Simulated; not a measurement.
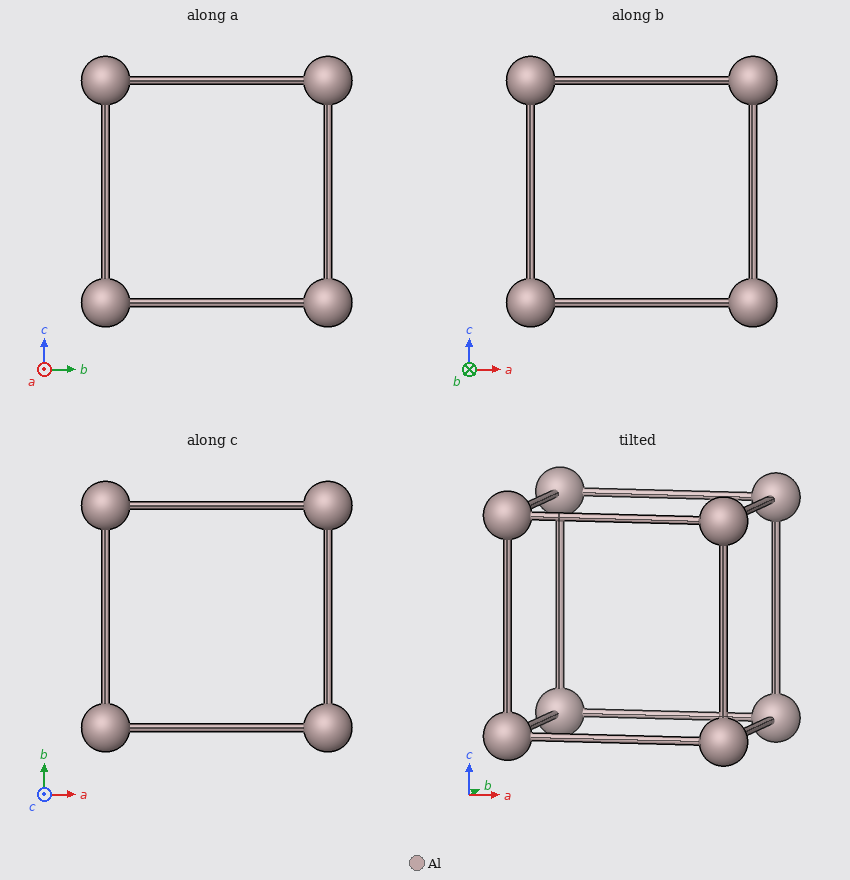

The figure gives a ball-and-stick picture of the atoms, viewed along the a axis, along the b axis, along the c axis and slightly off an axis. The parallelepiped is the conventional unit cell.

Lattice parameters: a = 2.682 Å, b = 2.682 Å, c = 2.682 Å, α = 90.00°, β = 90.00°, γ = 90.00°.

### Convert the drawing into a table of Wyckoff sites.

Space group Pm-3m (No. 221).
```csv
atom,site,x,y,z
Al,1a,0.0000,0.0000,0.0000
```

The initial geometry was a structure type filled with this element by a generator (whether the element takes this form wasn't checked). Earlier steps of the study may have refined or changed the cell and positions. It went into a calculation with the program.

Cost: the run behind this took 0.7 s (wall time) on 2 threads of Arm Neoverse V2. The host was shared with other jobs. The program was a development build.
